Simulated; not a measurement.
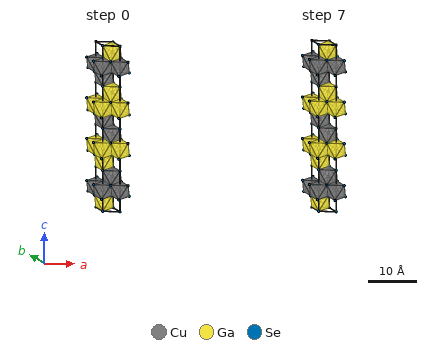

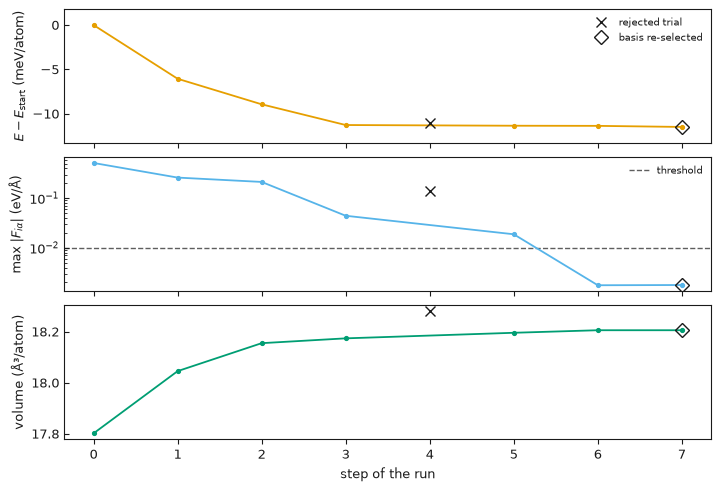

First and last geometry of a relaxation of crystalline GaCuSe₂ (a generated structure, set up in R-3m), with the history of the run. A polyhedral model of the conventional cell (3 times the calculation's cell), seen slightly off an axis. Lengths and directions refer to the drawn axes.

Method: DFT, r2SCAN+rVV10, plane waves, PAW.

Input
```yaml
crystal:
  lattice:
    - [1.8406538316, 1.0627019852, 12.1344261399]
    - [-1.8406538316, 1.0627019852, 12.1344261399]
    - [0.0, -2.1254039703, 12.1344261399]
  atoms:
    - { symbol: Cu, position: [0.8714871046, 0.8714871046, 0.8714871046] }
    - { symbol: Cu, position: [0.1285128954, 0.1285128954, 0.1285128954] }
    - { symbol: Ga, position: [0.3785950507, 0.3785950507, 0.3785950507] }
    - { symbol: Ga, position: [0.6214049493, 0.6214049493, 0.6214049493] }
    - { symbol: Se, position: [0.5, 0.5, 0.5] }
    - { symbol: Se, position: [0.7542838098, 0.7542838098, 0.7542838098] }
    - { symbol: Se, position: [1.0, 0.0, 0.0] }
    - { symbol: Se, position: [0.2457161902, 0.2457161902, 0.2457161902] }
kpoints:
  mp_grid: { grid: [8, 8, 8] }
hamiltonian:
  xc: r2scan
  dispersion: rvv10
scf:
  occupations: { method: fermi_dirac, width: 0.03 }
relax:
  f_tol: 0.01
  cell: {}
  max_steps: 120
output:
  write_density: true
  write_potential: true
  elf: true
  volumetric_format: npy
```

Launched with:
```bash
dft run input.yaml --threads 4 --pin off --max-ram 4608MiB --backend cpu --events-out ev --progress --plain --runs-dir out
```

> Read the history and describe the run.

It converged. The largest moves relative to the cell, 0.12 Å, are those of Se6 and Se8. Se6 goes along −c. By element the largest moves are Se 0.12 Å, Cu 0.10 Å, Ga 0.02 Å. The drawn cell changes as follows: a = b 3.681 → 3.710 Å (+0.8 %), c 36.403 → 36.651 Å (+0.7 %); the volume changes by +2.3 %. Near-neighbour distances that change, for instance: Cu1–Se8 2.595 → 2.747 Å, Ga3–Se6 2.626 → 2.567 Å, Cu1–Se5 2.539 → 2.506 Å, Ga3–Se7 2.689 → 2.719 Å. Bond angles that change, for instance: Se5–Cu1–Se8 178.2° → 172.5°, Se8–Cu1–Se8 90.4° → 85.0°, Cu1–Se8–Cu1 90.4° → 85.0°. The space group stays R-3m (No. 166). The energy falls by 11.5 meV per atom in 5 accepted moves (7 points after the start). The largest force component goes from 0.51 to 0.0018 eV/Å. The pressure goes from 1.23 to 0.01 GPa. The line search rejected the trial step at point 4 of the run, counted from 0. The SCF was repeated once at an unchanged geometry on a basis and grid sized afresh for the cell, which shifted the energy by 0.1 meV per atom at most. The run took 2.1 min on 4 threads of Intel(R) Xeon(R) 6975P-C (Granite Rapids), with other jobs on the host, peak memory 1.6 GiB.

| step | E − E(0), meV/atom | largest force component, eV/Å | pressure, GPa | volume, Å³/atom | note |
| --- | --- | --- | --- | --- | --- |
| 0 | 0.00 | 0.5137 | 1.23 | 17.802 |  |
| 1 | -6.05 | 0.2607 | 0.08 | 18.046 |  |
| 2 | -8.93 | 0.2130 | -0.27 | 18.155 |  |
| 3 | -11.26 | 0.0443 | 0.08 | 18.174 |  |
| 4 | -11.01 | 0.1398 | -0.39 | 18.281 | rejected |
| 5 | -11.34 | 0.0187 | 0.01 | 18.196 |  |
| 6 | -11.36 | 0.0018 | 0.00 | 18.206 |  |
| 7 | -11.48 | 0.0018 | 0.01 | 18.206 | same geometry, new basis |
